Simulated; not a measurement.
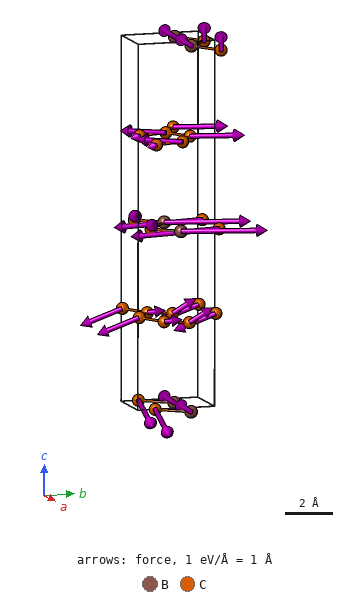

Starting geometry of crystalline BC₅ (a generated structure, set up in P1) (coarse preliminary run) with the computed forces as purple arrows. Style: ball-and-stick. Shown: the cell of the calculation, repeated 2 × 1 × 1 with one cell outlined, slightly off an axis.

Theory: DFT PBE, scalar-relativistic, plane waves, PAW. Settings: plane-wave cutoff 420 eV; k-point mesh 8 × 6 × 1; occupations gaussian; smearing width 0.1 eV; no spin polarisation; cell and atoms relaxed; force threshold 0.04 eV/Å; at most 70 steps.

### What follows when this structure is relaxed?

It isn't relaxed: the largest force vector, on a C atom, is 4.22 eV/Å. The final displacements have little in common with the starting forces (cosine between the two patterns 0.21). Over 23 accepted moves (26 points after the start) the energy falls by 6.747 eV per cell of the calculation. The largest force component goes from 3.4 to 0.031 eV/Å. Pressure: −2.90 GPa at the start and 0.07 GPa at the end. The line search rejected the trial step at point 10 of the run, counted from 0. The SCF was repeated twice at an unchanged geometry on a basis and grid sized afresh for the cell, which shifted the energy by 0.112 eV per cell of the calculation at most. The largest moves relative to the cell, 1.00 Å, are those of C atoms. Largest moves by element: C 1.00 Å, B 0.57 Å. The drawn cell changes as follows: a 2.498 → 2.447 Å (−2.0 %), b 3.363 → 3.811 Å (+13.3 %), c 15.936 → 14.784 Å (−7.2 %), α 88.9° → 88.3°, β 89.8° → 92.0°, γ 85.1° → 71.2°; the volume changes by −2.3 %. Near-neighbour distances that change, for instance: B–C 1.561 → 2.848 Å, B–C 1.748 → 2.481 Å, B–C 1.941 → 2.481 Å, C–C 1.826 → 1.415 Å. Near contacts open: B–C (1.56 → 2.85 Å), B–C (1.58 → 2.85 Å). Bond angles that change, for instance: C–B–C 105.8° → 178.2°, C–B–C 114.7° → 178.3°, B–C–C 172.2° → 119.8°. The space group stays P1 (No. 1).

The PBE cell relaxation behind this (12 atoms in its input) took 6.1 min (wall time) on one thread of Arm Neoverse V2, with a peak memory of 0.38 GiB. Command: `dft run input.yaml --threads 1 --pin off --max-ram 2560MiB --backend cpu --events-out ev --progress --plain --runs-dir out`. The host was shared with other jobs. The program was a development build.
